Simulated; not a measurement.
System: CuI, space group P6_3/mmc (No. 194) (cell built by us, not taken from a database).

Input file:
```
crystal:
  lattice:
    - [4.3755374598, 0.0, 0.0]
    - [-2.1877687299, 3.7893265954, 0.0]
    - [0.0, 0.0, 7.2537939909]
  atoms:
    - { symbol: Cu, position: [0.3333333333, 0.6666666667, 0.25] }
    - { symbol: Cu, position: [0.6666666667, 0.3333333333, 0.75] }
    - { symbol: I, position: [0.6666666667, 0.3333333333, 0.25] }
    - { symbol: I, position: [0.3333333333, 0.6666666667, 0.75] }
kpoints:
  mp_grid: { grid: [6, 6, 4] }
hamiltonian:
  xc: pbe
scf:
  occupations: { method: fixed }
dielectric: {}
```

How it was computed, with an electronic-structure code: Born effective charges by linear response at the zone centre, in units of the proton charge, Cartesian axes of the given cell; DFT, PBE, plane waves, PAW. Level: PBE, no spin polarisation.

periodic directions 3; potentials PAW; wave cutoff 420 eV; k mesh 6×6×4.

What does the calculation give for the mean Born effective charge of each atom? The cases: Cu 1; Cu 2; I 1; I 2.

All are equal in size, 1.04 e, and the charges add up to 0.00 e. Cu 1, Cu 2, I 1 and I 2 are equally anisotropic; for Cu 1: its diagonal components run from 0.78 to 1.18 e.

```csv
atom,mean Born effective charge (e),Born charge xx (e),Born charge zz (e)
Cu 1,1.043,1.175,0.779
Cu 2,1.043,1.175,0.779
I 1,-1.043,-1.175,-0.779
I 2,-1.043,-1.175,-0.779
```

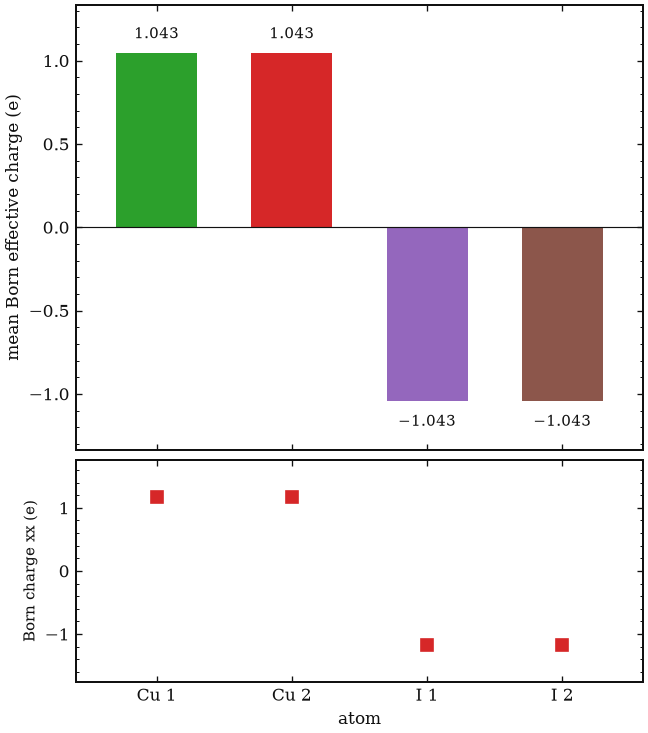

The run behind this (4 atoms in its input) took 3.8 min of wall time on 2 threads (processor not recorded). The program was a development build.
